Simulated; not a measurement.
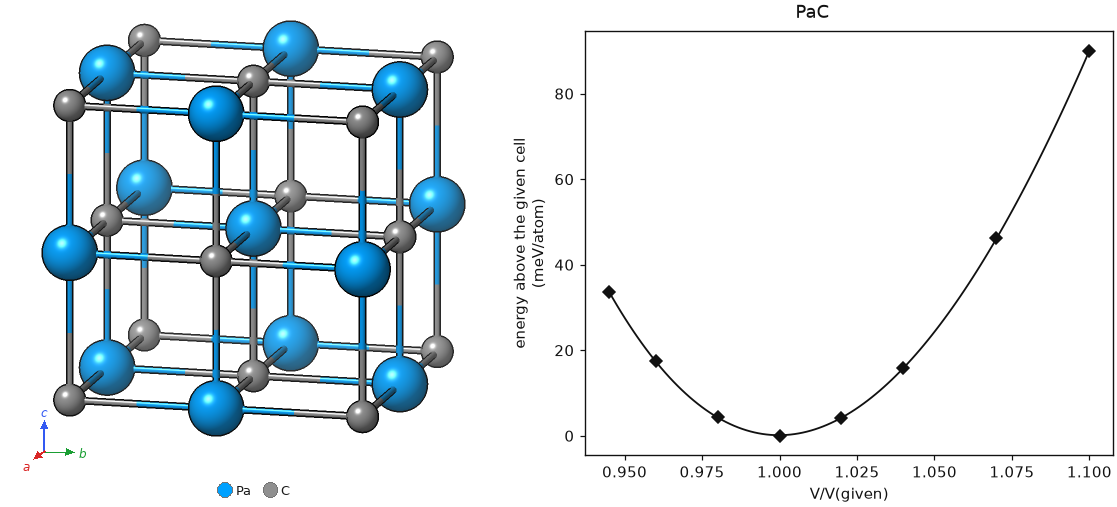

The picture above shows the energy above the given cell against V/V(given) for PaC, space group Fm-3m (No. 225) (cell built by us, not taken from a database). The conventional cell is drawn beside the plot.

Structure:
```
Pa C
1.0
     1.80666    1.04308    2.95031
    -1.80666    1.04308    2.95031
     0.00000   -2.08616    2.95031
Pa C
1 1
Direct
  0.50000 0.50000 0.50000
  0.00000 0.00000 0.00000
```

Method: plane-wave density functional theory, PAW datasets, Gaussian smearing 0.05 eV: equation of state, the given cell scaled in volume with shape and atoms relaxed at each volume (as far as symmetry leaves them free); third-order Birch-Murnaghan fit. Level: PBE+U, collinear spin, no spin-orbit coupling. Hubbard U_eff: Pa 3 eV. The state reached is without moments.

PAW set soft_2; wave cutoff 420 eV; k mesh 10×10×10.

V(given) is 16.68 Å³/atom.

From this curve and the settings, what does the calculation give for the pressure at the same points?

The pressure falls from 11.9 GPa at V/V(given) 0.945 to −15.9 GPa at 1.100, and changes sign near 1.000.

```json
{"V/V(given)": "0.945", "pressure (GPa)": "11.9"}
{"V/V(given)": "0.960", "pressure (GPa)": "8.5"}
{"V/V(given)": "0.980", "pressure (GPa)": "4.2"}
{"V/V(given)": "1.000", "pressure (GPa)": "0.0"}
{"V/V(given)": "1.020", "pressure (GPa)": "-3.9"}
{"V/V(given)": "1.040", "pressure (GPa)": "-7.3"}
{"V/V(given)": "1.070", "pressure (GPa)": "-12.0"}
{"V/V(given)": "1.100", "pressure (GPa)": "-15.9"}
```

Keep in mind: filled bands differ between k-points; not tested for a lower state; in some of the runs the starting moments died away; state of the open shells carried from another run.

Time and hardware: 8 of the runs behind this (inputs of 2 atoms) needed 33 to 41 s of wall time each (median 35 s), on 2 threads (processor not recorded). The program was a development build.
